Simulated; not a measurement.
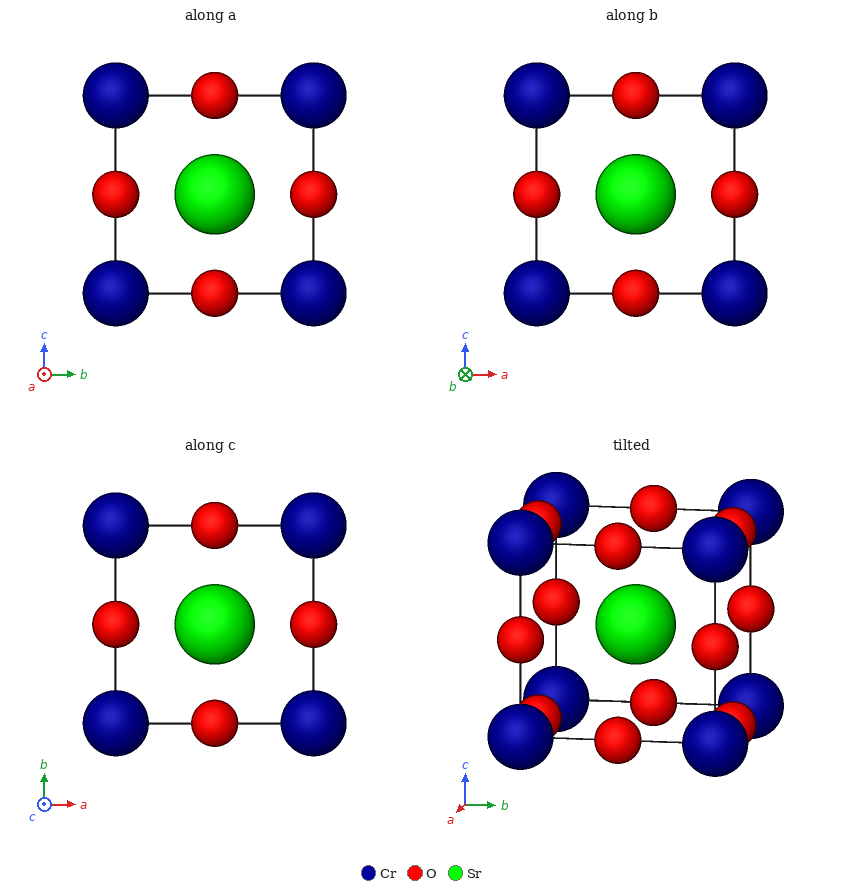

Shown here is a spheres-only view of the crystal, taken along the a axis, along the b axis, along the c axis and slightly off an axis. The parallelepiped is the conventional unit cell.

Lattice parameters: a = 3.8984 Å, b = 3.8984 Å, c = 3.8984 Å, α = 90.000°, β = 90.000°, γ = 90.000°.

Q: Convert the drawing into a CIF with its space group and independent sites.

A:
```cif
data_structure
_symmetry_space_group_name_H-M 'P m -3 m'
_symmetry_Int_Tables_number 221
_cell_length_a 3.8984
_cell_length_b 3.8984
_cell_length_c 3.8984
_cell_angle_alpha 90.000
_cell_angle_beta 90.000
_cell_angle_gamma 90.000
_cell_volume 59.24
loop_
_atom_site_label
_atom_site_type_symbol
_atom_site_symmetry_multiplicity
_atom_site_Wyckoff_symbol
_atom_site_fract_x
_atom_site_fract_y
_atom_site_fract_z
_atom_site_occupancy
Cr1 Cr 1 a 0.0000 0.0000 0.0000 1
O1 O 3 d 0.5000 0.0000 0.0000 1
Sr1 Sr 1 b 0.5000 0.5000 0.5000 1
```

Shown is a generated cell, made by putting these elements into a known structure type (the compound may or may not exist in this form), as it stood before any relaxation. The program was used for an electronic-structure calculation on it.

At this level of theory the cell isn't at rest (stretched, at -10 GPa), so its distances can differ from those at equilibrium, the more so the softer the solid.

Time and hardware: the run behind this (5 atoms in its input) took 29 s of wall time on one thread (processor not recorded). The program was a development build.
